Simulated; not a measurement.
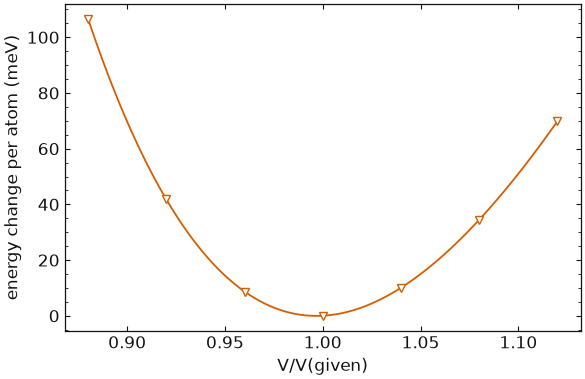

Plotted: energy change per atom against V/V(given) for Pd, space group Pm-3m (No. 221).

Cell as given: a = 2.670 Å, b = 2.670 Å, c = 2.670 Å, α = 90.00°, β = 90.00°, γ = 90.00°; 1 atom.

How it was computed, with an electronic-structure code: plane-wave DFT, scalar-relativistic PAW made under PBE with cores redone for the functional, no dispersion; the given relaxed cell is scaled uniformly, energy at zero smearing counts from the unscaled cell, pressure at the given Fermi-Dirac smearing is positive in compression. Level: BLYP, no spin polarisation.

- wave cutoff: 420 eV
- smearing width: 0.1 eV
- k mesh: 13×13×13

V(given) is 19.03 Å³/atom.

This calculation gives: equilibrium volume 18.97 Å³/atom and bulk modulus 99.9 GPa.

Now the level changes from BLYP to revPBE, each curve being scaled from that level's own relaxed cell. How do these quantities change?

The equilibrium volume falls from 18.97 to 18.26 Å³/atom (−3.7 %) and the bulk modulus rises from 99.9 to 109.9 GPa (+10 %).

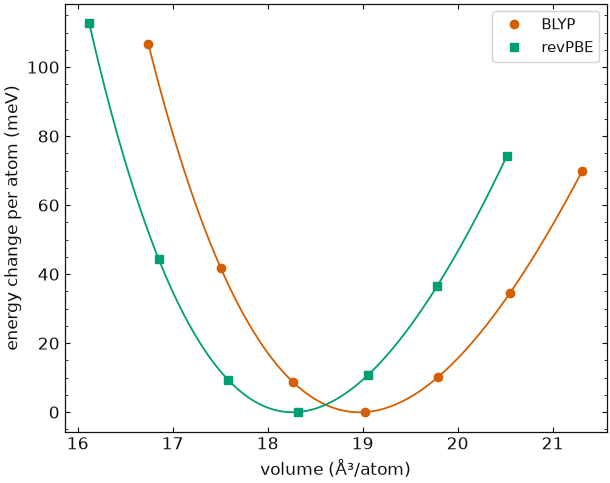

The two results together.

V0 and the bulk modulus come from third-order Birch–Murnaghan fits.

Wall time of the runs: BLYP equation of state (7 runs), 0.84 to 1.6 s each on 2 threads of Intel Xeon Platinum 8259CL (Skylake/Cascade Lake); revPBE equation of state (7 runs), 1.3 to 2 s each on 2 threads (processor not recorded). This isn't a like-for-like benchmark. Some hosts were shared with other jobs. The program was a development build.
